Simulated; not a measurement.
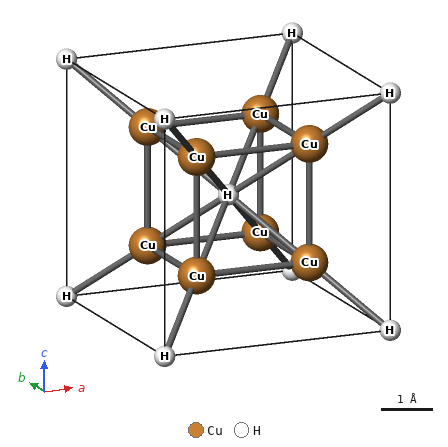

Structure drawing (ball-and-stick), viewed slightly off an axis. Atoms at the boundary of the conventional unit cell (the box) are drawn once for each face, edge or corner they touch. Cell: a = 4.84 Å, b = 4.84 Å, c = 4.84 Å, α = 90.00°, β = 90.00°, γ = 90.00°.

It goes back to a structure type filled with these elements by a generator (whether the compound takes this form wasn't checked). Earlier steps of the study may have refined or changed the cell and positions. The program was used for an electronic-structure calculation on it.

Q: Give a description of the structure.

A: Chemical formula Cu₄H. It belongs to space group Im-3m (No. 229) and has a body-centred cubic lattice. Counting shared atoms by their share gives 8 Cu, 2 H, or 10 atoms. The coordination, counted out to bonding distance, is Cu 8 and H 8.

Level of theory and settings: DFT PBE, scalar-relativistic, plane waves, PAW, a kinetic-energy cutoff of 420 eV, k-points about 0.15 Å⁻¹ apart, Gaussian smearing of 0.1 eV, no spin polarisation.

Q: Metal or not?

A: No gap: in this calculation bands cross the Fermi level.

Q: Predict the Bader charges.

A: Cu +0.04 e; H -0.17 e.

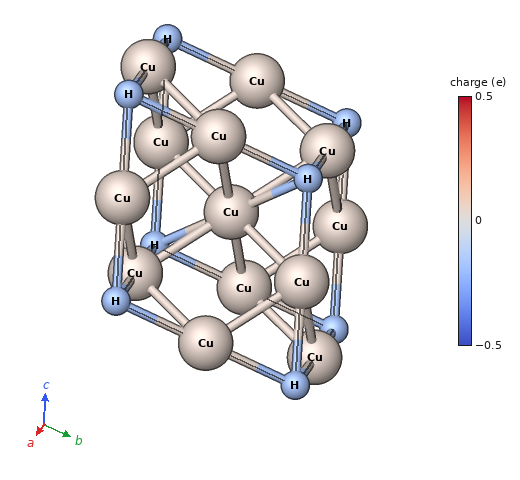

The atoms coloured by those charges. The run's cell of 5 atoms is drawn, so axes and origin can differ from the first picture.

Q: Does the calculation find this structure at rest?

A: Yes. All forces vanish to within 0.01 eV/Å. The pressure is 0.0 GPa, close to zero.

Timing: the PBE single point behind this (5 atoms in its input) took 91 s of wall time on one thread of Arm Neoverse N1, with a peak memory of 0.46 GiB. Command: `dft run input.yaml --threads 1 --pin off --max-ram 2048MiB --backend cpu --events-out ev --progress --plain --runs-dir out`. The host was shared, so the time is rough. The program was a development build.
